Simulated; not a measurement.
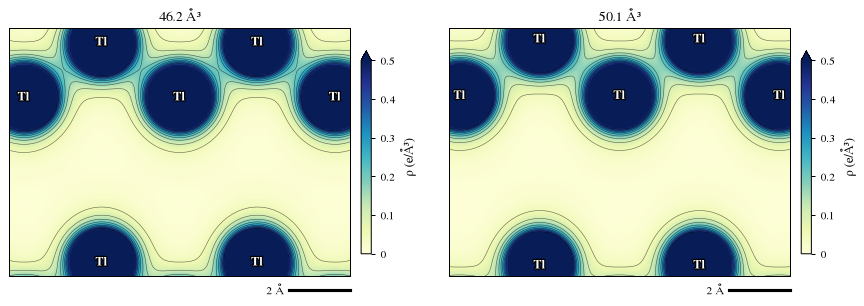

Tl. The valence charge density (pseudo) of cells scaled evenly to different volumes (given per atom above each panel), on the (101̄) plane of each (indices in the axes of the cell below), at one length scale and on one colour scale.

A generated structure, not necessarily the stable one.

Method: DFT, revPBE, plane waves (420 eV) with PAW, scalar-relativistic.

The largest cell:

```
Tl
1.0
     0.00000    3.68615    3.68615
     3.68615    0.00000    3.68615
     3.68615    3.68615    0.00000
Tl
2
Direct
  0.12500 0.12500 0.12500
  0.87500 0.87500 0.87500
```

| volume (Å³/atom) | Tl–Tl contact in the plane (Å) | ρ at its midpoint (e/Å³) | pressure (GPa) | 
| --- | --- | --- | --- |
| 46.23 | 3.108 | 0.198 | 0.5 | 
| 48.16 | 3.151 | ? | ? | 
| 50.09 | 3.192 | 0.172 | −0.4 | 

Q: What values belong in the row with question marks?

A: Over the known rows ln ρ falls by 1.68 per Å of Tl–Tl distance (the line through the two), which gives 0.184 e/Å³ at 3.151 Å; the calculation gives 0.184 e/Å³. For the pressure, a straight line in volume between the neighbouring rows gives 0.1 GPa; the calculation gives 0.0.

Time and hardware: 3 timed runs behind this (revPBE equation of state; inputs of 2 atoms) took 5.4 to 5.5 s of wall time each, on 2 threads (processor not recorded). The program was a development build.
